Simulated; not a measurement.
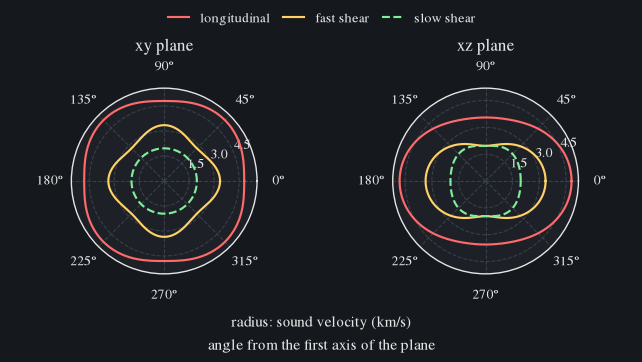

Plotted: sound velocities against the direction of travel in the xy and xz planes, from the elastic constants and the density for ThNCl, space group P4/nmm (No. 129) (cell built by us, not taken from a database).

Structure:
```
CELL_PARAMETERS angstrom
4.08775 0.00000 0.00000
0.00000 4.08775 0.00000
0.00000 0.00000 7.01615
ATOMIC_POSITIONS crystal
Th 0.50000 0.00000 0.16451
Th 0.00000 0.50000 0.83549
N 0.00000 0.00000 0.00000
N 0.50000 0.50000 0.00000
Cl 0.50000 0.00000 0.62284
Cl 0.00000 0.50000 0.37716
```

Calculation: plane-wave density functional theory, PAW datasets, Gaussian smearing 0.05 eV: elastic constants from the stress of strained cells with relaxed atoms, Voigt order in the Cartesian frame of the cell vectors, engineering shear strains. Level: r2SCAN, no spin polarisation.

PAW set soft_2; wave cutoff 500 eV; k mesh 6×6×4.

How fast does sound travel along the Cartesian axes?

Answer. Along x the longitudinal wave runs at 4.80 km/s and the transverse ones at 3.35 and 1.96 km/s; along y the longitudinal wave runs at 4.80 km/s and the transverse ones at 3.35 and 1.96 km/s; along z the longitudinal wave runs at 3.55 km/s and the transverse ones at 1.96 and 1.96 km/s; along x + y they run at 5.16, 2.77 and 1.96 km/s (density 7.97 g/cm³).

Timing: the r2SCAN elastic-constant run behind this (6 atoms in its input) took 2.3 min on 8 threads (processor not recorded). The program was a development build.
